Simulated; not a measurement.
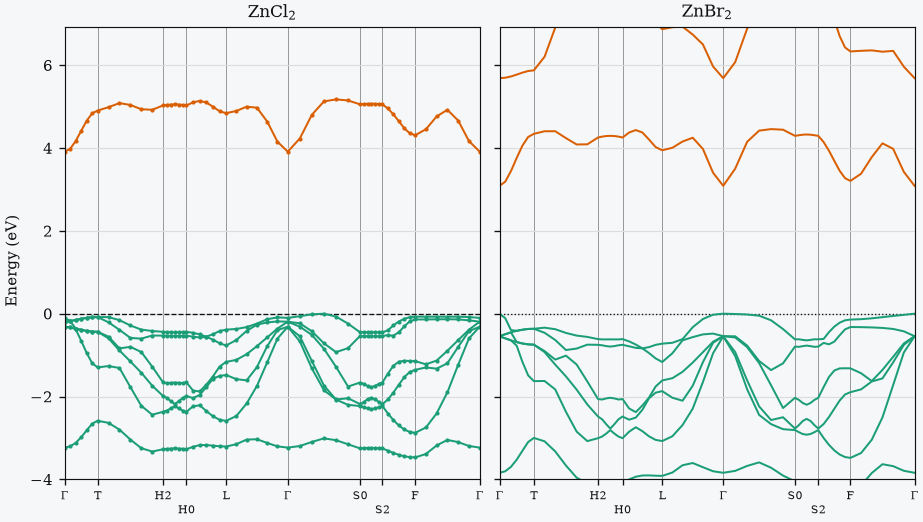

Band structures of two compounds with space group R-3m and 3 atoms in the cell that differ in one element, each in its own cell. Zero is the valence-band top, or the Fermi level for a metal. Method: DFT with r2SCAN, PAW plane waves, no spin polarisation.

What does putting Br in place of Cl do to the gap?

Answer. Gaps along the path: ZnCl2 3.91 eV (indirect), at 23.8 Å³ per atom; ZnBr2 3.09 eV (direct), at 26.2 Å³ per atom. Going from Cl to the heavier Br narrows the gap by 0.83 eV.

ZnCl2 and ZnBr2: the structure was built from a prototype or by substitution, so it need not be a known phase. ZnCl2: the atoms aren't at rest in this cell (largest force 1.2 eV/Å), so the relaxed material can differ. ZnBr2: the atoms aren't at rest in this cell (largest force 0.6 eV/Å), so the relaxed material can differ.

Cost: of two timed runs behind this (inputs of 3 atoms), the shorter took 35 s of wall time and the longer 45 s, on one thread (processor not recorded). The program was a development build.
